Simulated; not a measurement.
System: zincblende InP, space group F-43m, 2 atoms in the primitive cell, relaxed with r2SCAN; cubic a = 5.908 Å. Run without spin-orbit coupling: PBE, built-in PAW set, 8×8×8 k mesh, 420 eV cutoff, Fermi-Dirac smearing of 0.02 eV. Run with it: PBE, built-in PAW set, 8×8×8 k mesh, 420 eV cutoff, Fermi-Dirac smearing of 0.02 eV. Neither carries moments.

Without spin-orbit coupling the direct gap is 0.59 eV at Γ.

> What does spin-orbit coupling change near the gap?

The threefold valence top at Γ (six states with spin) splits into a fourfold level on top and a twofold one 0.098 eV below it, the split-off level. The vertical gap goes from 0.59 to 0.56 eV at Γ. A third of the splitting is 0.03 eV, which accounts for the change at Γ: the fourfold level rises by about that much. The smallest gap over all k points computed narrows from 0.59 eV (valence top at Γ, conduction bottom at Γ) to 0.56 eV.

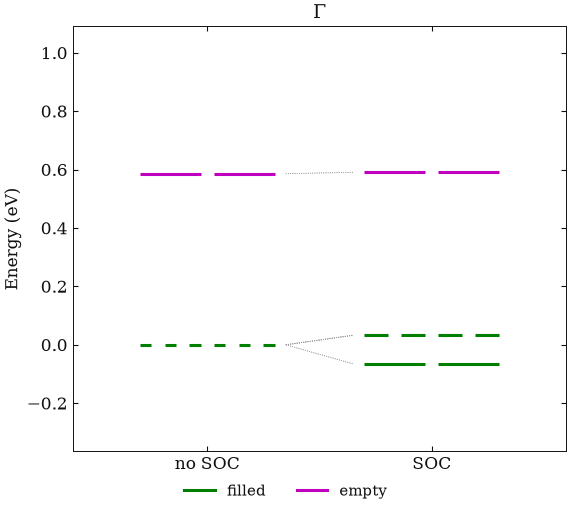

Levels at Γ, each bar one state with spin counted. Zero is the valence top without spin-orbit coupling, and the two sets are aligned on the mean of the six top valence states at Γ.

LDA, GGA and most meta-GGA functionals understate gaps.

Run times: of two timed runs behind this (inputs of 2 atoms), the shorter needed 2.8 s of wall time and the longer 12 s, on 2 to 4 threads of Intel Xeon at 2.5 GHz (Skylake/Cascade Lake), where recorded. Among them: PBE single point, 2.8 s on 4 threads. Some hosts were shared, and the program was a development build.
